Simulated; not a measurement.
```xyz
20
Lattice="-4.3500 0.0000 0.0000 0.0000 16.5393 0.0000 0.0000 0.0000 -7.4248" Properties=species:S:1:pos:R:3 pbc="T T T"
Ca   -2.1750   13.1832   -2.9310
Ca    0.0000    4.9135   -2.9310
Ca   -2.1750    3.3562   -6.6434
Ca    0.0000   11.6258   -6.6434
Ca   -2.1750   15.9775   -5.4534
Ca    0.0000    7.7078   -5.4534
Ca   -2.1750    0.5618   -1.7410
Ca    0.0000    8.8315   -1.7410
Cd   -2.1750    9.8533   -4.2906
Cd    0.0000    1.5836   -4.2906
Cd   -2.1750    6.6860   -0.5782
Cd    0.0000   14.9557   -0.5782
As   -2.1750    9.3106   -6.9888
As    0.0000    1.0410   -6.9888
As   -2.1750    7.2287   -3.2764
As    0.0000   15.4983   -3.2764
As   -2.1750   13.6464   -7.3205
As    0.0000    5.3768   -7.3205
As   -2.1750    2.8929   -3.6081
As    0.0000   11.1625   -3.6081
```

Space group Cmc2₁; built by placing these elements on a known structure type; not relaxed (largest force 0.4 eV/Å); computed pressure about −3 GPa in this cell.

Level of theory: DFT, PAW plane waves, composed functional.

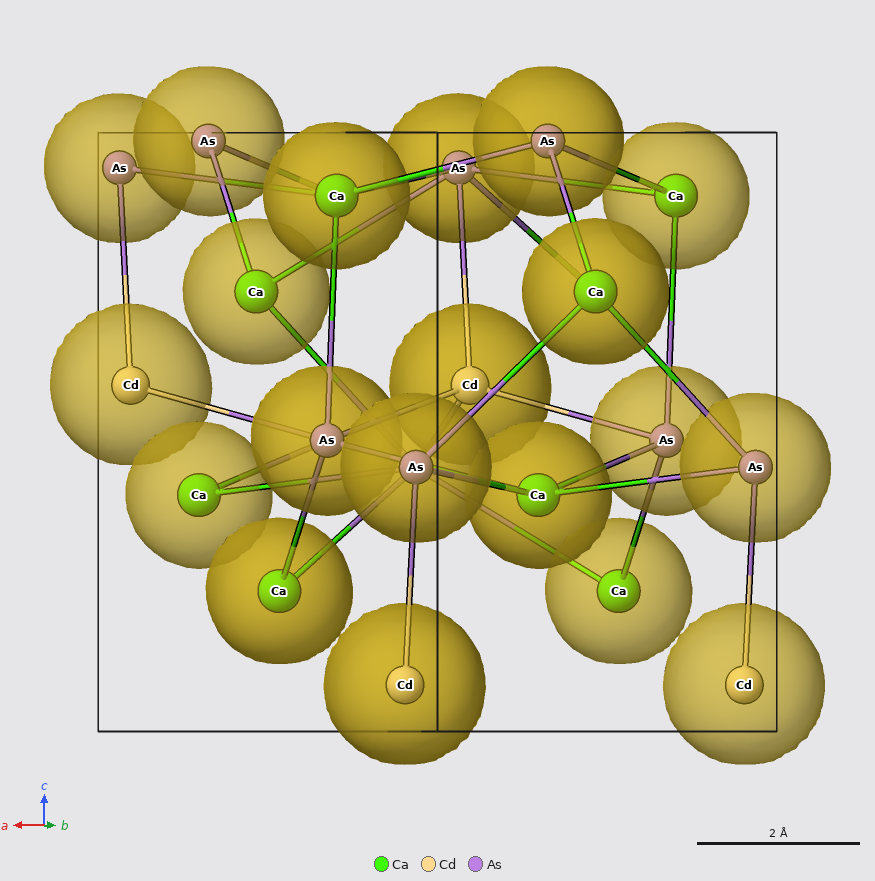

Ca2CdAs2. Isosurface of the valence pseudo-density at 0.6 e/Å³ (yellow), seen along [110]. Sticks mark near contacts.

The density is the valence pseudo-density of a PAW calculation; it isn't the true density close to the nuclei.

What does this surface tell about the bonding?

Answer. At this value the density breaks into separate islands; it holds about 75 % of the electrons treated as valence (semicore included). It bridges none of the near contacts. It is pinched off along the shortest Cd–As (2.63 Å), Ca–As (2.99 Å), Cd–As (2.75 Å) and Cd–As (2.81 Å) contacts. On the grid the lowest density along these lines, outside the cores, is 0.37 e/Å³ (Cd–As, 2.63 Å), 0.17 e/Å³ (Ca–As, 2.99 Å), 0.31 e/Å³ (Cd–As, 2.75 Å) and 0.28 e/Å³ (Cd–As, 2.81 Å).

Does the calculation make it a metal, or give it a gap?

Answer. It is gapped, with a Kohn–Sham gap of 1.8 eV at the computed k-points, an upper bound to the gap of this method.

The run behind this (10 atoms in its input) took 8.2 min on 2 threads (processor not recorded). Command: `dft run input.yaml --threads 2 --pin off --max-ram 5120MiB --backend cpu --events-out ev --progress --plain --runs-dir out`. The program was a development build.
